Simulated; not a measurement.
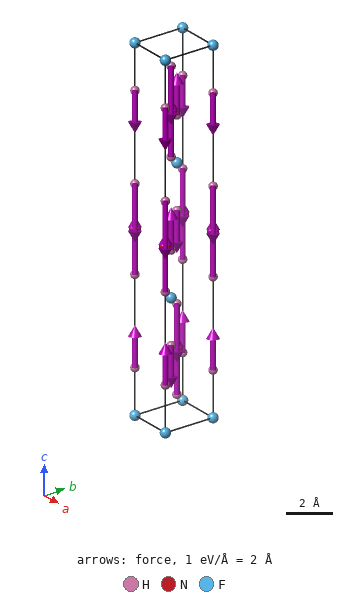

Starting geometry of a crystal of H4NF (built on the Mg4SiSn-166 type type) with the computed forces as purple arrows. Style: ball-and-stick. Shown: the conventional cell (3 times the calculation's cell), slightly off an axis. Lengths and directions refer to the drawn axes.

Level of theory: DFT, PBEsol, plane waves, PAW. Settings: plane-wave cutoff 420 eV; k-point mesh 8 × 8 × 8; occupations fermi dirac; smearing width 0.03 eV; no spin polarisation; cell and atoms relaxed; force threshold 0.01 eV/Å; at most 120 steps.

> Is this structure relaxed? If not, where do the atoms go?

It isn't relaxed: the largest force vector, on H atoms, is 1.34 eV/Å. The atoms end up moving mostly along the starting forces (cosine between the two patterns 1.00). Over 15 accepted moves (18 points after the start) the energy falls by 1517 meV per atom. The largest force component goes from 1.3 to 0.00012 eV/Å. Pressure: −26.50 GPa at the start and 0.00 GPa at the end. At 3 points the geometry stayed and the basis and grid were re-selected for the new cell (energy shift of 3.4 meV per atom at most each time). The largest moves relative to the cell, 0.45 Å, are those of H atoms. F and N stay in place. The volume changes by −55.3 %, with a = b 3.495 → 2.701 Å (−22.7 %), c 17.029 → 12.745 Å (−25.2 %). Near-neighbour distances that change, for instance: H–N 2.070 → 1.098 Å. New near contacts form: H–N (2.07 → 1.10 Å). The space group stays R-3m (No. 166). Cost: 15 s on 2 threads of AMD EPYC 7R13 Processor (Zen 3), with other jobs on the host, peak memory 0.58 GiB.
